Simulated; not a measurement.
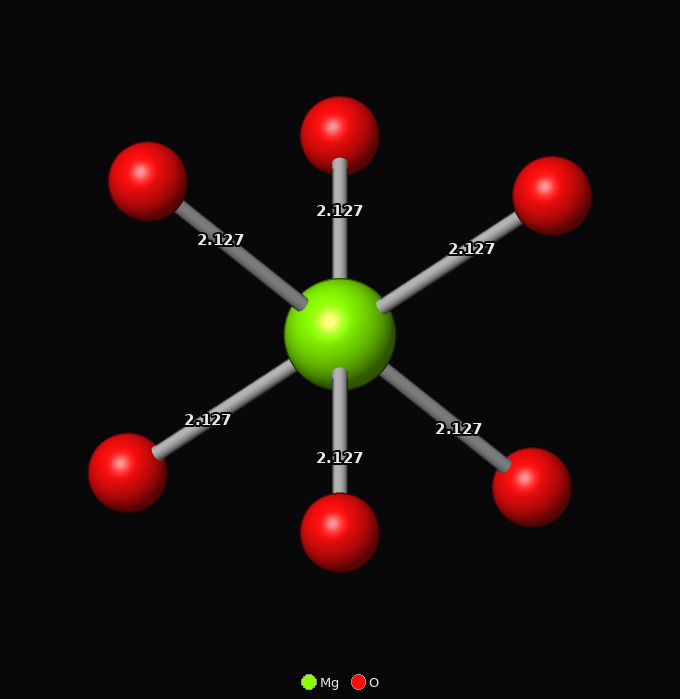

The surroundings of site Mg1 (at 0.500, 0.000, 0.000) in MgO (Fm-3m, No. 225), with bond lengths in Å.

Origin of the cell: the geometry relaxed with DFT PBE, scalar-relativistic, plane waves, PAW; the starting structure was generated, so it need not be a known form of this composition.

```xyz
8
Lattice="4.2538 0.0000 0.0000 0.0000 4.2538 0.0000 0.0000 0.0000 4.2538" Properties=species:S:1:pos:R:3 pbc="T T T"
Mg    2.1269    0.0000    0.0000
O     0.0000    0.0000    0.0000
Mg    2.1269    2.1269    2.1269
O     0.0000    2.1269    2.1269
Mg    0.0000    0.0000    2.1269
O     2.1269    0.0000    2.1269
Mg    0.0000    2.1269    0.0000
O     2.1269    2.1269    0.0000
```

Bond valence s = exp((R0 − d)/b), R0 fitted to published crystal structures with b = 0.37 Å; R0 in Å: Mg2+–O 1.677.

### Calculate the bond-valence sum of Mg1 from the bonds drawn.

6 × 0.296 = 1.78 v.u., against a formal valence of 2: underbonded (bonds long for this ion) by 0.22.

### And over the whole structure?

```csv
site,"x, y, z",formal valence,bond-valence sum,difference
Mg1,"0.500, 0.000, 0.000",+2,1.82,-0.18
O1,"0.000, 0.000, 0.000",−2,1.82,-0.18
```

These sums include all anions within 5 Å. The global instability index (root mean square of the differences over all atoms) is 0.18 v.u.: moderate strain, common in real structures. Cells relaxed with PBE tend to have slightly long bonds, which would lower such sums; a cell held at other lengths needn't follow.

The PBE cell relaxation behind this (2 atoms in its input) needed 3.3 s of wall time on one thread of Arm Neoverse V2, with a peak memory of 0.27 GiB. Command: `dft run input.yaml --threads 1 --pin off --max-ram 2048MiB --backend cpu --events-out ev --progress --plain --runs-dir out`. The host was shared, so the time is rough. The program was a development build.
